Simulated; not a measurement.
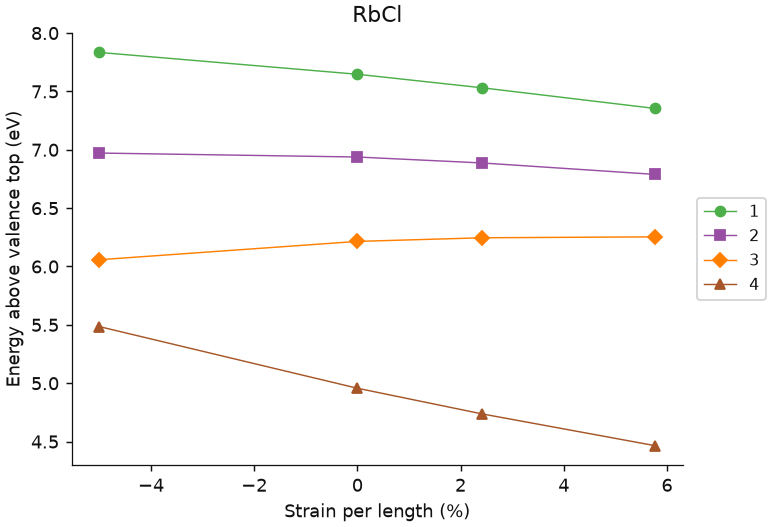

Lowest conduction level at each named k point, counted from the valence-band top at Γ. The names follow the standardised cell of this lattice; in reduced coordinates of the cell that was run, X is (0.5, 0, 0.5), U is (0.625, 0.25, 0.625) and W is (0.5, 0.25, 0.75). The curves are numbered.

System: rocksalt RbCl, space group Fm-3m, 2 atoms in the primitive cell, relaxed with r2SCAN; unstrained, cubic a = 6.612 Å. All lengths are scaled by the strain listed; symmetry fixes the atoms. Points keep the names and reduced coordinates of the unstrained primitive cell. Method: PBE, built-in PAW set, no spin polarisation, no spin-orbit coupling, 6×6×6 k mesh, 420 eV cutoff.

> Which curve belongs to which k point: U, W, X and Γ?

1 is W; 2 is U; 3 is X; 4 is Γ. Γ falls by 1.02 eV, X rises by 0.19 eV, U falls by 0.18 eV and W falls by 0.48 eV.

> Which of these conduction levels is lowest, and does that change?

The lowest is the one at Γ, over the whole range, so among these points the gap stays direct.

LDA, GGA and most meta-GGA functionals understate gaps.

Time and hardware: 4 timed runs behind this (PBE single point; inputs of 2 atoms) took 0.51 to 2 s of wall time each, on 2 to 4 threads of AMD EPYC 7R13 (Zen 3) or Arm Neoverse V1 (where recorded). Some hosts were shared, and the program was a development build.
